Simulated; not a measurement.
The input:

```
crystal:
  lattice:
    - [3.5773726139, 0.0, 0.0]
    - [0.0, 3.5773726139, 0.0]
    - [0.0, 0.0, 28.50221224]
  atoms:
    - { symbol: Hf, position: [0.5, 0.5, 0.2982224653] }
    - { symbol: F, position: [0.5, 0.0, 0.3391611187] }
    - { symbol: F, position: [0.0, 0.5, 0.2572838119] }
    - { symbol: F, position: [0.5, 0.0, 0.2572838119] }
    - { symbol: F, position: [0.0, 0.5, 0.3391611187] }
  periodic: [true, true, false]
basis:
  ecutwfc: 420
kpoints:
  mp_grid: { grid: [6, 6, 1] }
  band_path:
    path: [[0.0, 0.0, 0.0], [0.0, 0.5, 0.0], [0.5, 0.5, 0.0], [0.0, 0.0, 0.0]]
    npoints: 10
hamiltonian:
  xc: pbe
scf:
  occupations: { method: gaussian, width: 0.02 }
output:
  forces: true
  stress: true
  eigenvalues: true
  populations: true
  dos: { projected: true, de: 0.02 }
  bader: false
  write_density: true
  write_potential: true
  elf: true
  volumetric_format: npy
magnetization:
  noncollinear: true
  spin_orbit: true
```

Command:
```bash
dft run input.yaml --threads 1 --pin off --max-ram 2048MiB --backend cpu --events-out ev --progress --plain --runs-dir out
```

Predict the main features of the band structure. The path is Γ–X–M–Γ.

The material is gapped. The gap along this path is 5.70 eV and indirect, from the valence-band top at M to the conduction-band bottom at X; the smallest direct gap is 5.88 eV, at M. The top valence band spans 0.8 eV and the lowest conduction band 0.4 eV. The direct gaps are 5.88 eV at M, 6.51 eV at X and 6.33 eV at Γ.

The structure is an invented one, so it need not be a known or stable phase.

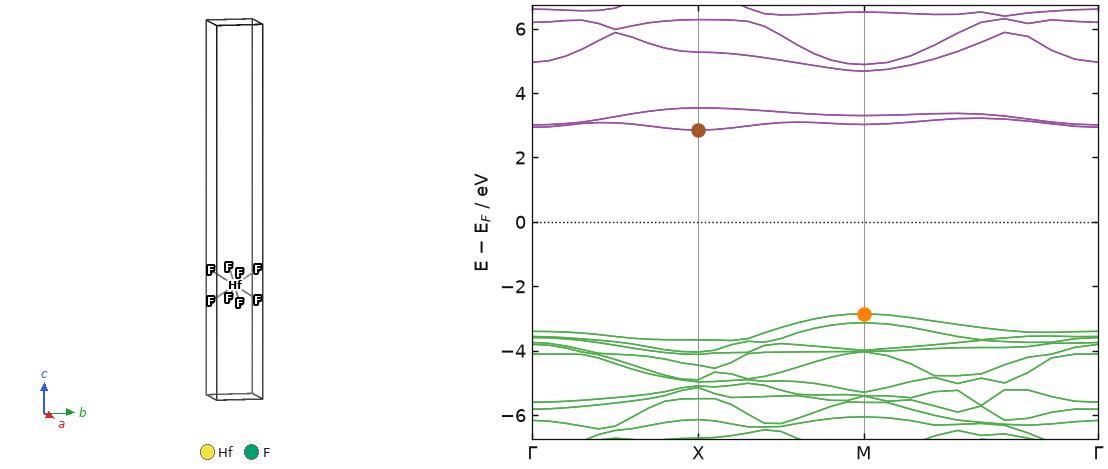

Band structure, beside the structure. Energies are counted from the Fermi level.

Time and hardware: the PBE single point with spin-orbit coupling behind this (5 atoms in its input) took 3.2 min of wall time on one thread of Intel Xeon Platinum 8259CL (Skylake/Cascade Lake), with a peak memory of 1.3 GiB. The host was shared with other jobs. The program was a development build.
